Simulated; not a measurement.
**Single-point calculation, with input and output: Sb (part 1 of 2)**

The run: single-point calculation of Sb (slab, 5 atoms in the cell). Method and program: DFT, PBE, all-electron LAPW, scalar-relativistic, no spin polarisation.

Figures and captions count atoms from 1; the log counts them from 0 in places.

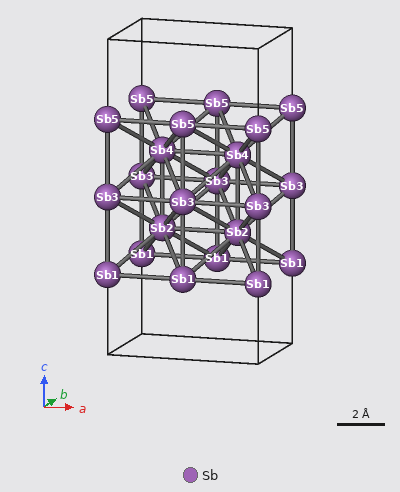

The structure (ball-and-stick view of the 2 × 1 repeat of the cell, with the vacuum cut short, seen slightly off an axis; atoms are numbered from 1 in the order of the input).

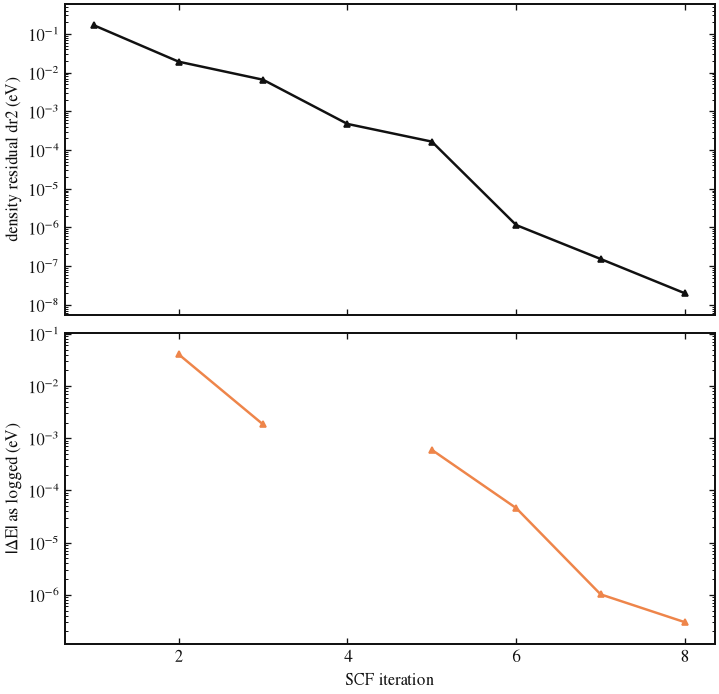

Convergence of the self-consistent field: density residual dr2 and size of the energy change against the SCF iteration. The residual falls at every step.

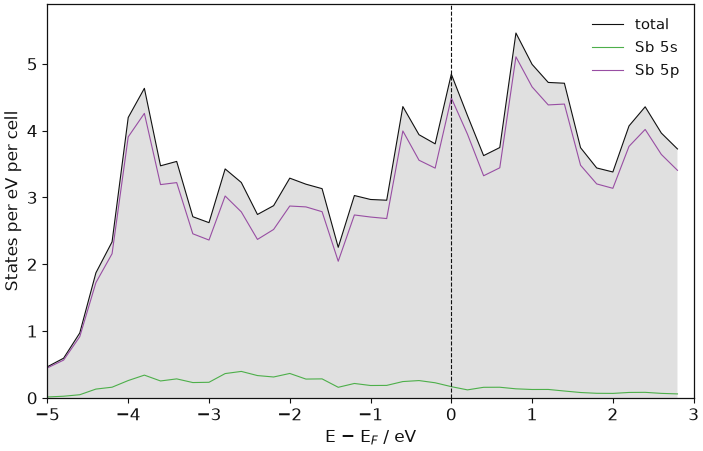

Density of states (projected on atomic shells), with energies from the Fermi level. There are states at the Fermi level: a metal at this level of theory.

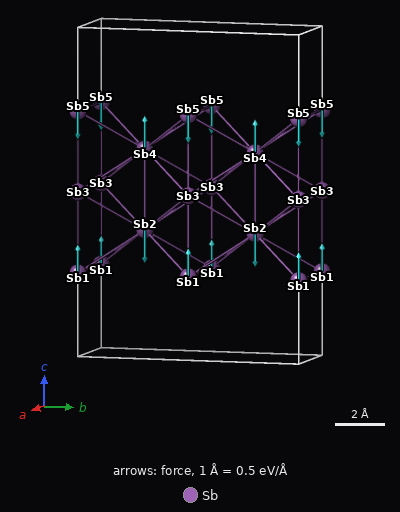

Forces on the atoms as teal arrows (ball-and-stick view of the 1 × 2 repeat of the cell, with the vacuum cut short, seen slightly off an axis; atoms are numbered from 1 in the order of the input). The largest act on Sb2, Sb4 (0.72 eV/Å); Sb1, Sb5 (0.62 eV/Å). The geometry is not a stationary point of this energy.

The input that produced these results follows, with the program's output.

Input file
```yaml
crystal:
  lattice:
    - [3.3884663838, 0.0, 0.0]
    - [0.0, 4.7920151155, 0.0]
    - [0.0, 0.0, 22.7769]
  atoms:
    - { symbol: Sb, position: [0.0, 0.0, 0.3512323284] }
    - { symbol: Sb, position: [0.5, 0.5, 0.425616164] }
    - { symbol: Sb, position: [0.0, 0.0, 0.5] }
    - { symbol: Sb, position: [0.5, 0.5, 0.574383836] }
    - { symbol: Sb, position: [0.0, 0.0, 0.6487676716] }
kpoints:
  mp_grid: { grid: [10, 7, 1] }
scf:
  occupations: { method: fermi_dirac, width: 0.08 }
hamiltonian:
  xc: pbe
  pseudopotentials: { kind: all_electron, lapw: { basis_error: 0.001 } }
output:
  forces: true
  stress: true
  eigenvalues: true
  populations: true
  dos: { projected: true, de: 0.2, e_range: [-14, 8] }
efield:
  axis: 3
  amplitude: 0
  dipole_correction: true
```

Run as:
```bash
dft run input.yaml --threads 2 --pin off --max-ram 4096MiB --backend cpu --events-out ev --progress --plain --runs-dir out
```

Log
```
Sb: projections on atomic orbitals take those of the free atom 1s2 2s2 2p6 3s2 3p6 3d10 4s2 4p6 4d10 5s2 5p3, of charge +0.00 (hamiltonian.pseudopotentials.projection_atoms)
LAPW: plane waves up to 6.305 Å⁻¹, error target 1.0e-3 eV per atom; small_component_spin mean_spin; Sb in spheres of 1.694 Å, 23 of its electrons in bands, Dirac shells [] (how accurate: hamiltonian.pseudopotentials.lapw.basis_error, Limitations)
Engine: dft, x86_64-unknown-linux-gnu
Pseudopotentials: kind: all_electron
Pseudopotential: Sb, LAPW, valence charge 23, lapw/all_electron/scalar/gaussian/Sb, Koelling and Harmon's equation, gaussian nucleus
Functional definition: PBE
  parameter kappa = 0.804
  parameter beta = 0.06672455060314922
  exchange = pbe_x(kappa = kappa, mu = beta*pi^2/3)
  correlation = pbe_c(beta = beta)
Crystal: 5 atoms, lattice volume = 369.842 Å³
Basis set: ecut = 151.47948186488927 eV, 1559 PW (Γ), exchange–correlation at level 2
Bands: 69, of which v1, the nominal top of the filled ones, is band 58 counted from 1 (57 counted from 0)
Symmetry: 4 space group operations
k-points: 24 of 70
Non-local potential: Sb, projectors of the file, none
Initial density: superposition of atomic densities (neutral atoms: chi_scale 0, normalization atom)
Initial wavefunctions: plane waves of lowest kinetic energy (no species holds an atomic orbital)
Functional: x = pbe(κ = 0.804, μ = 0.2195149727645171), c = pbe(β = 0.06672455060314922)
iter 1 solved again at ethr=1.43e-4 eV; its pass at ethr=1.00e-1 eV (dr2=1.64e-1 eV) is discarded
SCF iter   1: F=—  HF=-881838.712773 eV  |F-HF|=—  |Δ(HF+E_count)|=         —  Δρ=3.71e-3  dr2=1.66e-1  ethr=1.43e-4  p=-0.000 e·Å  D=-2.27e-14 V/Å  ΔV_dip=0.00 eV  dr2_dipole=2.84e-11  V_vac-E_F(+/−)=4.77/4.77 eV  ⟨swp⟩=4.2  Hψ=11200  notcnv=0
efield: sawtooth ramp at fractional position 0.9500 (placed from the atoms, in the widest stretch of the axis that holds none; the zero of the levels goes with the place), width 0.1000; the density the first Hamiltonian is built on has a dipole p = 0.000 e·Å; the dipole correction subtracts the counter field D = 1.51e-13 V/Å, which shifts the + side's vacuum level by -0.00 eV against the − side's; the planar-averaged density in the ramp window peaks in size at 8.3e-7 e/Å³
preconditioner: auto → LDOS  [metal: Δε(μ)=0.032 eV  Ē_g=8.131 eV  σ=0.080 eV  W_gap=0.10  n_scr=60 (ndim 8)  ℏωp=9.7 eV  f_vac=0.569  D(μ)=4.02/eV (n_scr^D=16)  β→1.0]
SCF iter   2: F=—  HF=-881838.672264 eV  |F-HF|=—  |Δ(HF+E_count)|=   4.05e-2  Δρ=1.54e-3  dr2=1.92e-2  ethr=1.43e-4  p=-0.000 e·Å  D=-1.99e-6 V/Å  ΔV_dip=0.00 eV  dr2_dipole=1.17e-9  V_vac-E_F(+/−)=4.38/4.38 eV  ⟨swp⟩=3.0  Hψ=5421  notcnv=0
SCF iter   3: F=—  HF=-881838.670428 eV  |F-HF|=—  |Δ(HF+E_count)|=   1.84e-3  Δρ=5.99e-4  dr2=6.56e-3  ethr=1.67e-5  p=0.000 e·Å  D=2.17e-7 V/Å  ΔV_dip=-0.00 eV  dr2_dipole=2.82e-10  V_vac-E_F(+/−)=4.36/4.37 eV  ⟨swp⟩=3.0  Hψ=5237  notcnv=0
iter 4 solved again at ethr=4.12e-7 eV; its pass at ethr=5.70e-6 eV (dr2=4.73e-4 eV) is discarded
SCF iter   4: F=—  HF=-881838.665421 eV  |F-HF|=—  |Δ(HF+E_count)|=         —  Δρ=1.93e-4  dr2=4.73e-4  ethr=4.12e-7  p=-0.000 e·Å  D=-1.73e-7 V/Å  ΔV_dip=0.00 eV  dr2_dipole=9.53e-12  V_vac-E_F(+/−)=4.33/4.33 eV  ⟨swp⟩=2.0  Hψ=8386  notcnv=0
the basis was enlarged: its passes take 173.3 KiB over the memory plan, 2 of 2 planned eigensolver slots
SCF iter   5: F=—  HF=-881838.664822 eV  |F-HF|=—  |Δ(HF+E_count)|=   5.99e-4  Δρ=8.49e-5  dr2=1.65e-4  ethr=4.12e-7  p=0.000 e·Å  D=5.29e-8 V/Å  ΔV_dip=-0.00 eV  dr2_dipole=2.80e-12  V_vac-E_F(+/−)=4.32/4.32 eV  ⟨swp⟩=2.5  Hψ=4986  notcnv=0
SCF iter   6: F=—  HF=-881838.664776 eV  |F-HF|=—  |Δ(HF+E_count)|=   4.58e-5  Δρ=1.31e-5  dr2=1.15e-6  ethr=1.43e-7  p=-0.000 e·Å  D=-4.57e-8 V/Å  ΔV_dip=0.00 eV  dr2_dipole=8.52e-14  V_vac-E_F(+/−)=4.32/4.32 eV  ⟨swp⟩=2.2  Hψ=4978  notcnv=0
SCF iter   7: F=—  HF=-881838.664777 eV  |F-HF|=—  |Δ(HF+E_count)|=   1.02e-6  Δρ=4.35e-6  dr2=1.53e-7  ethr=1.00e-9  p=-0.000 e·Å  D=-9.00e-10 V/Å  ΔV_dip=0.00 eV  dr2_dipole=1.73e-14  V_vac-E_F(+/−)=4.32/4.32 eV  ⟨swp⟩=3.0  Hψ=5211  notcnv=0
SCF iter   8: F=-881838.664777 eV  HF=-881838.664777 eV  |F-HF|=1.33e-8  |Δ(HF+E_count)|=   2.98e-7  Δρ=1.24e-6  dr2=1.98e-8  ethr=1.33e-10  p=-0.000 e·Å  D=-1.70e-8 V/Å  ΔV_dip=0.00 eV  dr2_dipole=1.19e-15  V_vac-E_F(+/−)=4.32/4.32 eV  ⟨swp⟩=3.0  Hψ=5224  notcnv=0
SCF 1 converged in 8 iterations: F = -881838.664777 eV  dr2 = 1.98e-8
SCF converged after 8 iterations
Free energy (F): -881838.664777 eV
Harris-Foulkes:  -881838.664777 eV  (|F-HF|=1.33e-8)
Internal energy: -881838.581408 eV  (E = F + TS)
E sigma→0 (E₀):  -881838.623093 eV
Entropy (-TS):   -0.083369 eV (-16.674 meV/atom)
Fermi energy:    2.581304 eV
Dipole field:    D = -0.000000 V/Å  (p = -0.000000 e·Å, saw-weighted, corrected)
Work function:   Φ+ = 4.3162 eV   Φ− = 4.3162 eV
Levels:          The Fermi level and band energies are counted from a zero that moves with the ramp; work functions are not
--- Per-component energies (eV) ---
  E_band       = -5659.102160
  E_kinetic    = 929345.740579
  E_xc         = -23213.630648
  E_efield     = 0.000000  (sawtooth field / dipole correction)
  E_electrostatic = -1787970.691339  (all electrons and nuclei)
  E_smearing   = -0.083369  (= −TS)
  E_closure    = 0.000000  (closes the sum)
  E_atoms      = -881820.322406  (free atoms, spherical and without spin; not in F)
  Σ components = -881838.664777   (vs F -881838.664777, Δ=0.00e0)
  Basis errors (estimates in eV, not in F): energy 3.4e-4 per atom: plane waves 2.9e-4 (1.7e-4 summed), levels above the bands 9.3e-32, relativity 1.9e-8, radial functions 5.1e-5, core shells 3.1e-10; eigenvalues (radial functions only) 6.7e-7; not estimated: angular momenta, meshes, grids; target (lapw.basis_error) 1.0e-3; muffin-tin radii Sb 1.694 Å
--- Forces (eV/Å), atoms counted from 1 ---
  atom   1  Sb     0.00000000     0.00000000     0.62160942
  atom   2  Sb     0.00000000     0.00000000    -0.72398032
  atom   3  Sb     0.00000000     0.00000000     0.00000048
  atom   4  Sb     0.00000000     0.00000000     0.72398047
  atom   5  Sb     0.00000000     0.00000000    -0.62161016
  max |Σ_I F_I| component: 1.19e-7 eV/Å
--- Stress (GPa, compression-positive) ---
       -1.396460       0.000000       0.000000
        0.000000      -1.492700       0.000000
        0.000000       0.000000      -0.760456
  P = ⅓ Tr σ = -1.2165 GPa (-12.165 kbar)
--- Band table (eV; the first three rows and the last of 24) ---
  k-point 0: bands = ["-142.0075", "-142.0075", "-141.9648", "-141.7636", "-141.7636", "-94.9858", "-94.9858", "-94.9801", "-94.9801", "-94.9602", "-94.9601", "-94.9597", "-94.9246", "-94.9152", "-94.7428", "-94.7428", "-94.7383", "-94.7383", "-94.7044", "-94.7044", "-26.8155", "-26.8094", "-26.7836", "-26.7830", "-26.7797", "-26.7722", "-26.7701", "-26.7620", "-26.7529", "-26.7526", "-26.7466", "-26.7277", "-26.7203", "-26.7194", "-26.6898", "-26.5617", "-26.5615", "-26.5206", "-26.5206", "-26.5014", "-26.5009", "-26.4976", "-26.4957", "-26.4953", "-26.4951", "-9.7507", "-8.5317", "-6.9000", "-5.4463", "-4.9381", "-1.7542", "-0.4028", "-0.0214", "0.0870", "1.5781", "1.9635", "2.1187", "3.3744", "3.9441", "4.5438", "4.8027", "6.0477", "6.3439", "6.3764", "6.8102", "7.2532", "7.3037", "7.4699", "7.7454"]
```

Run time: the run behind this (5 atoms in its input) took 44 s of wall time on 2 threads of Intel Xeon Platinum 8488C (Sapphire Rapids), with a peak memory of 0.71 GiB. The host was shared, so the time is rough. The program was a development build.
